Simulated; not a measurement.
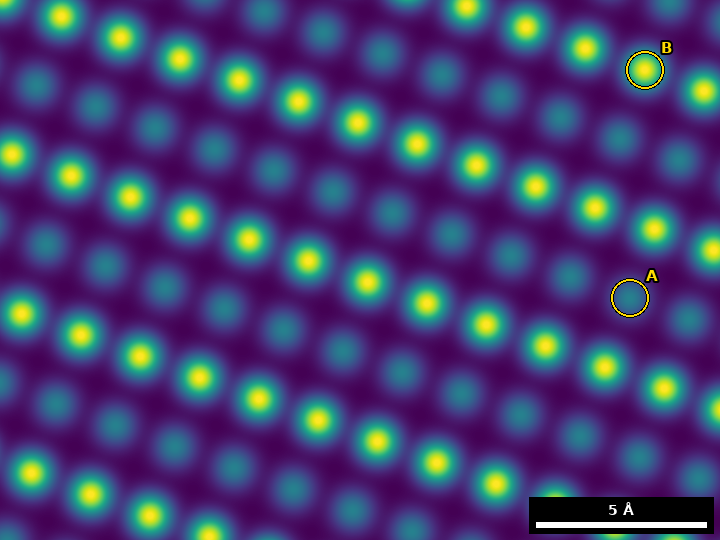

Z-contrast image of YSi2 (P6/mmm, No. 191) along [210]. Simulated incoherent Z contrast: every atom adds Z^1.7 spread by a probe of 0.92 Å full width; channelling and multiple scattering are left out. The display is stretched by a gamma of 0.8; percentages refer to the linear signal. Model: the geometry relaxed (final pressure about 18 GPa) with DFT, PAW plane waves, pbe; the starting structure was generated, so it need not be a known form of this composition.

```
Y Si
1.0
     3.71973    0.00000    0.00000
    -1.85986    3.22138    0.00000
     0.00000    0.00000    4.33023
Y Si
1 2
Direct
  0.00000 0.00000 0.00000
  0.33333 0.66667 0.50000
  0.66667 0.33333 0.50000
```

### What lies under each ring?

A: Si (2 Si per 6.44 Å along the beam; about 35 % of the brightest peak). B: Y (1 Y per 6.44 Å along the beam; the brightest kind). Brightness is counted from the darkest point of the image.

Timing: the run behind this (3 atoms in its input) needed 37 s (wall time) on 2 threads of Arm Neoverse V2, with a peak memory of 0.36 GiB. The host was shared, so the time is rough. The program was a development build.
